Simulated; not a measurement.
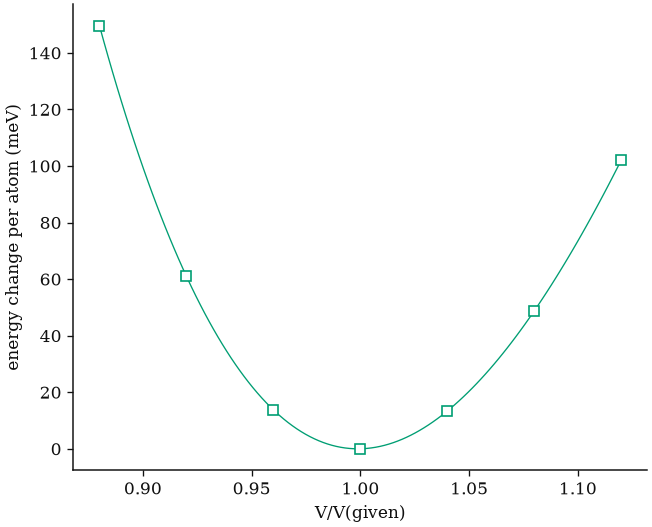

The figure shows the energy change per atom against V/V(given).

Calculation: plane-wave DFT, scalar-relativistic PAW made under PBE with cores redone for the functional, no dispersion; the given relaxed cell is scaled uniformly, energy at zero smearing counts from the unscaled cell, pressure at the given Fermi-Dirac smearing is positive in compression. Level: revPBE, no spin polarisation.

### For which of these solids was it computed?
A. Bi, Im-3m (No. 229), 32.3 Å³/atom
B. Cr, P6/mmm (No. 191), 12.0 Å³/atom
C. Cl, Cmce (No. 64), 61.0 Å³/atom

B, Cr: energy change per atom from 0 meV to 150 meV, V0 12.02 Å³/atom, B0 226 GPa. The others give: Cl, energy change per atom from 0.00 meV to 38.31 meV, V0 60.99 Å³/atom, B0 11.1 GPa; Bi, energy change per atom from 0.00 meV to 78.62 meV, V0 32.07 Å³/atom, B0 48.6 GPa.

For Cl, limits of the calculation: bonds stretch with the cell, so the curve is stiffer than the relaxed crystal; no dispersion: the cell expands far past the measured one.

For Cr, limits of the calculation: held non-magnetic: a magnetic state may lie lower.

Timing: 21 timed runs behind this (revPBE equation of state) took 0.93 to 4.8 s of wall time each (median 2.4 s), on 2 threads of Arm Neoverse V1 (where recorded). Some hosts were shared, and the program was a development build.
